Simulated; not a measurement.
Single-point calculation of BaIr2P2

The run: single-point calculation of BaIr2P2 (I4/mmm, 5 atoms in the cell). Method and program: DFT PBE, scalar-relativistic, plane waves, PAW, no spin polarisation.

Figures and captions count atoms from 1; the log counts them from 0 in places.

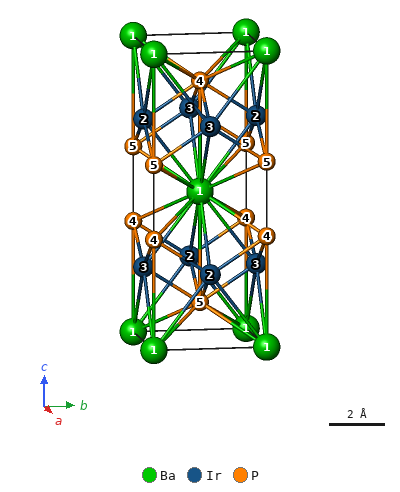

The structure (ball-and-stick view of the cell 2 times as large as that of the calculation, set on its symmetry axes, seen slightly off an axis; atoms are numbered from 1 in the order of the input). An atom can appear more than once, as a periodic image.

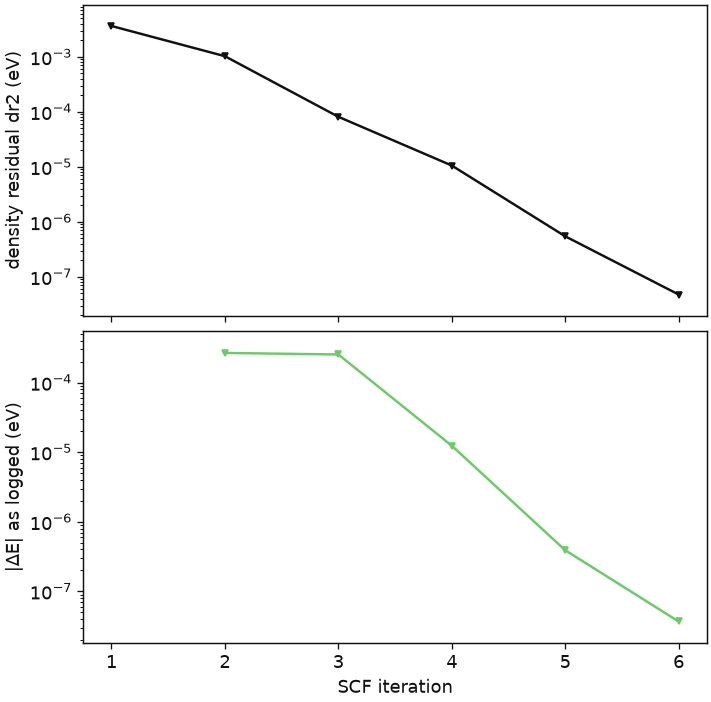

Convergence of the self-consistent field: density residual dr2 and size of the energy change against the SCF iteration. The residual falls at every step.

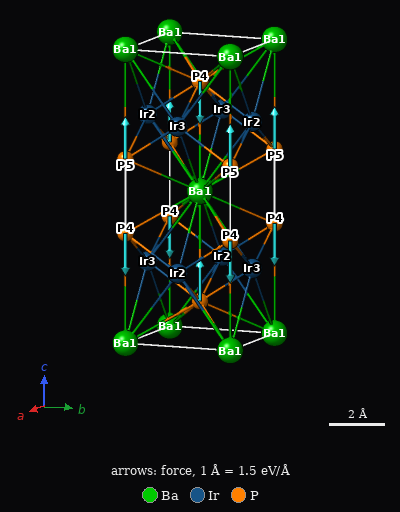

Forces on the atoms as teal arrows (ball-and-stick view of the cell 2 times as large as that of the calculation, set on its symmetry axes, seen slightly off an axis; atoms are numbered from 1 in the order of the input). The largest act on P4, P5 (2.45 eV/Å). The geometry is not a stationary point of this energy.

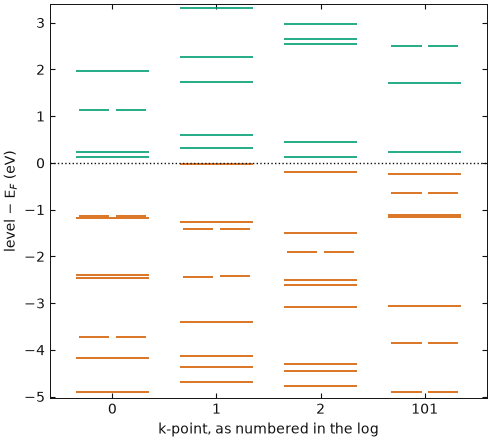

Kohn–Sham levels near the Fermi level (dotted) at the few k-points that the log prints; levels within 0.02 eV of each other stand side by side. The system is metallic on the full mesh.

These pictures come from the run below.

Input:
```yaml
crystal:
  lattice:
    - [-2.106242685, 2.106242685, 5.5158533682]
    - [2.106242685, -2.106242685, 5.5158533682]
    - [2.106242685, 2.106242685, -5.5158533682]
  atoms:
    - { symbol: Ba, position: [0.0, 0.0, 0.0] }
    - { symbol: Ir, position: [0.75, 0.25, 0.5] }
    - { symbol: Ir, position: [0.25, 0.75, 0.5] }
    - { symbol: P, position: [0.374, 0.374, 0.0] }
    - { symbol: P, position: [0.626, 0.626, 0.0] }
basis:
  ecutwfc: 420
  ecutrho_ratio: 4
kpoints:
  mp_grid: { grid: [10, 10, 10] }
hamiltonian:
  xc: pbe
scf:
  occupations: { method: gaussian, width: 0.05 }
output:
  forces: true
  stress: true
  eigenvalues: true
```

Launch command:
```bash
dft run input.yaml --threads 8 --pin off --max-ram 15360MiB --backend cpu --events-out ev --progress --plain --runs-dir out
```

Log:
```
basis.fft_grid_basis auto: the FFT boxes are laid along the combinations [[1, 0, 1], [0, 1, 1], [0, 0, 1]] of the cell's own vectors, 4.212, 4.212 and 6.269 Å long. The dense box has 30×30×45 points. Along the cell's own vectors, as sized, it would have 45×45×45, 2.25 times as many. Of the 16 symmetry operations that the crystal satisfies within crystal.symmetry.tolerance (time reversal apart; of a slab, those that keep its plane) the dense box along the cell's own vectors carries 16, and the one as laid loses 12 of those. basis.fft_grid_basis: typed keeps the cell's own vectors: state it where this run's energies or levels are differenced outside the engine with another run's, or held beside a run that keeps those vectors.
Engine: dft, aarch64-unknown-linux-gnu
Pseudopotentials: kind: paw
Pseudopotential: Ba, paw, valence charge 10, recommended cutoff 420 eV (normal), Ba.paw
Pseudopotential: Ir, paw, valence charge 17, recommended cutoff 420 eV (normal), Ir.paw
Pseudopotential: P, paw, valence charge 5, recommended cutoff 420 eV (normal), P.paw
Functional definition: PBE
  parameter kappa = 0.804
  parameter beta = 0.06672455060314922
  exchange = pbe_x(kappa = kappa, mu = beta*pi^2/3)
  correlation = pbe_c(beta = beta)
Crystal: 5 atoms, lattice volume = 97.879 Å³
Basis set: ecut = 420 eV, 1911 PW (Γ), FFT grids on a1+a3, a2+a3, a3, exchange–correlation on 60×60×90 points (8 copies of the dense FFT grid, shifted against one another)
Bands: 33, of which v1, the nominal top of the filled ones, is band 27 counted from 1 (26 counted from 0)
Symmetry: 16 space group operations
Space group: I4/mmm (ITA 139), of the structure as read, at distance tolerance 4.6e-5 Å
k-points: 102 of 1000
Non-local potential: Ba, projectors of the file, l = 0: 3, l = 1: 2, l = 2: 2, l = 3: 2
Non-local potential: Ir, projectors of the file, l = 0: 3, l = 1: 2, l = 2: 2, l = 3: 1
Non-local potential: P, projectors of the file, l = 0: 2, l = 1: 2, l = 2: 2
PAW form: soft (Blöchl's): semilocal exchange-correlation on the pseudo side does not see the compensation charge
PAW one-centre angular grid: Ba, 194 points (default); XC on 64 Gauss nodes
PAW one-centre angular grid: Ir, 590 points (default); XC on 64 Gauss nodes
PAW one-centre angular grid: P, 110 points (default); XC on 64 Gauss nodes
Initial density: superposition of atomic densities (neutral atoms: chi_scale 0, normalization atom), corrected by the library's trained network
Initial wavefunctions: pseudopotential atomic-orbital guess
Functional: x = pbe(κ = 0.804, μ = 0.2195149727645171), c = pbe(β = 0.06672455060314922)
SCF iter   1: F=—  HF=-31334.555554 eV  |F-HF|=—  |Δ(HF+E_count)|=         —  Δρ=2.78e-3  dr2=3.65e-3  ethr=1.77e-3  ⟨swp⟩=7.8  Hψ=16015  notcnv=0
preconditioner: auto → Kerker (q_TF=auto, 2.471 Å⁻¹)  [metal: Δε(μ)=0.010 eV  Ē_g=8.047 eV  σ=0.050 eV  W_gap=0.12  n_scr=32 (ndim 8)  ℏωp=22.5 eV  f_vac=0.000  D(μ)=3.45/eV (n_scr^D=32)]
SCF iter   2: F=—  HF=-31334.555287 eV  |F-HF|=—  |Δ(HF+E_count)|=   2.67e-4  Δρ=1.49e-3  dr2=1.03e-3  ethr=6.75e-6  ⟨swp⟩=2.5  Hψ=7219  notcnv=0  defer=28
SCF iter   3: F=—  HF=-31334.555541 eV  |F-HF|=—  |Δ(HF+E_count)|=   2.54e-4  Δρ=3.02e-4  dr2=8.16e-5  ethr=1.91e-6  ⟨swp⟩=2.3  Hψ=5345  notcnv=0  defer=28
SCF iter   4: F=—  HF=-31334.555554 eV  |F-HF|=—  |Δ(HF+E_count)|=   1.24e-5  Δρ=9.22e-5  dr2=1.06e-5  ethr=1.51e-7  ⟨swp⟩=2.4  Hψ=5725  notcnv=0  defer=28
SCF iter   5: F=—  HF=-31334.555553 eV  |F-HF|=—  |Δ(HF+E_count)|=   3.90e-7  Δρ=1.82e-5  dr2=5.48e-7  ethr=1.96e-8  ⟨swp⟩=2.1  Hψ=5066  notcnv=0  defer=28
SCF iter   6: F=-31334.555553 eV  HF=-31334.555553 eV  |F-HF|=2.68e-8  |Δ(HF+E_count)|=   3.69e-8  Δρ=4.51e-6  dr2=4.79e-8  ethr=1.85e-10  ⟨swp⟩=10.8  Hψ=17974  notcnv=0
SCF 1 converged in 6 iterations: F = -31334.555553 eV  dr2 = 4.79e-8
  greatest PAW one-centre occupation: 1.000 electrons in one spin orbital (limit 2), on the Ir atom at site 2 (counted from 0), in its partial waves of l = 0
SCF converged after 6 iterations
Free energy (F): -31334.555553 eV
Harris-Foulkes:  -31334.555553 eV  (|F-HF|=2.68e-8)
Internal energy: -31334.551221 eV  (E = F + TS)
E sigma→0 (E₀):  -31334.553387 eV
Entropy (-TS):   -0.004333 eV (-0.867 meV/atom)
Fermi energy:    14.491229 eV
--- Per-component energies (eV) ---
  E_band       = -445.274904
  E_kinetic    = 1556.094677
  E_local      = -4597.915995  (includes V_loc(G=0)·N_el)
  E_nonlocal   = 268.918731
  E_hartree    = 1850.222809
  E_xc         = -827.173830
  E_vxc        = -857.686541  (∫ρ·V_xc dr)
  E_paw        = -24811.480044  (= ΣΔE_a)
  E_vpaw       = -515.120585  (= ΣTr[D̂ρ^β])
  E_aug_tail   = 0.000120  (compensation charges beyond the density's cutoff)
  E_ewald      = -4773.217688
  E_smearing   = -0.004333  (= −TS)
  E_closure    = 0.000000  (closes the sum)
  Σ components = -31334.555553   (vs F -31334.555553, Δ=0.00e0)
--- Forces (eV/Å), atoms counted from 1 ---
  atom   1  Ba    -0.00000000     0.00000000     0.00000000
  atom   2  Ir     0.00000000     0.00000000     0.00000000
  atom   3  Ir     0.00000000    -0.00000000     0.00000000
  atom   4  P      0.00000000     0.00000000    -2.44921078
  atom   5  P      0.00000000     0.00000000     2.44921078
  max |Σ_I F_I| component: 4.44e-16 eV/Å
--- Stress (GPa, compression-positive) ---
      -10.696651      -0.000000      -0.000000
       -0.000000     -10.696651       0.000000
        0.000000      -0.000000       0.667913
  P = ⅓ Tr σ = -6.9085 GPa (-69.085 kbar)
--- Band table (eV; the first three rows and the last of 102) ---
  k-point 0: bands = ["-77.8883", "-77.8767", "-34.9162", "-34.9162", "-34.7734", "-34.7734", "-34.6658", "-34.6349", "-12.7702", "1.5702", "1.7685", "1.9532", "1.9532", "3.8808", "7.4335", "9.2758", "9.2758", "9.5813", "10.3259", "10.7756", "10.7756", "12.0336", "12.0856", "13.3147", "13.3485", "13.3485", "14.6111", "14.7287", "15.6235", "15.6235", "16.4619", "17.9011", "17.9437"]
  k-point 1: bands = ["-77.8878", "-77.8772", "-34.9179", "-34.9014", "-34.7889", "-34.7722", "-34.6643", "-34.6363", "-12.7624", "1.3814", "1.6082", "1.9053", "2.4497", "3.8595", "7.6200", "8.9733", "9.3940", "9.7960", "10.1296", "10.3631", "11.0867", "12.0562", "12.0624", "13.0668", "13.0703", "13.2364", "14.4571", "14.8092", "15.0872", "16.2159", "16.7571", "17.8062", "18.1394"]
  k-point 2: bands = ["-77.8863", "-77.8787", "-34.9222", "-34.8626", "-34.8292", "-34.7688", "-34.6603", "-34.6401", "-12.7424", "1.1098", "1.7012", "1.7830", "2.9873", "3.8155", "7.7798", "8.8138", "9.4437", "9.7144", "10.0361", "10.1958", "11.4131", "11.8873", "11.9813", "12.5898", "12.5901", "12.9990", "14.2993", "14.6101", "14.9342", "17.0340", "17.1372", "17.4518", "18.5750"]
  k-point 101: bands = ["-77.8883", "-77.8767", "-34.9162", "-34.9162", "-34.7734", "-34.7734", "-34.6658", "-34.6348", "-12.7656", "0.8940", "1.9758", "1.9758", "2.6999", "3.5384", "8.1232", "9.0459", "9.0459", "9.5793", "9.5943", "10.6381", "10.6381", "11.4286", "13.3369", "13.3659", "13.8465", "13.8465", "14.2560", "14.7286", "16.2081", "16.9876", "16.9876", "18.3638", "18.3642"]
```

Results in brief:

```csv
quantity,value
outcome,converged
space group (tolerance 0.01 Å),I4/mmm (139)
electrons treated,54
free energy,−31334.5556 eV
Fermi energy,14.491 eV
gap on the k-point mesh,none (metallic)
pressure,−6.91 GPa
largest force (length of the vector),2.449 eV/Å
hardware,"8 threads of Arm Neoverse V1, 24 GiB of memory available, shared host"
wall time,3.1 s (CPU time 20 s)
peak memory,0.65 GiB
```

Notes:

Spin–orbit coupling is left out, which matters for Ir.
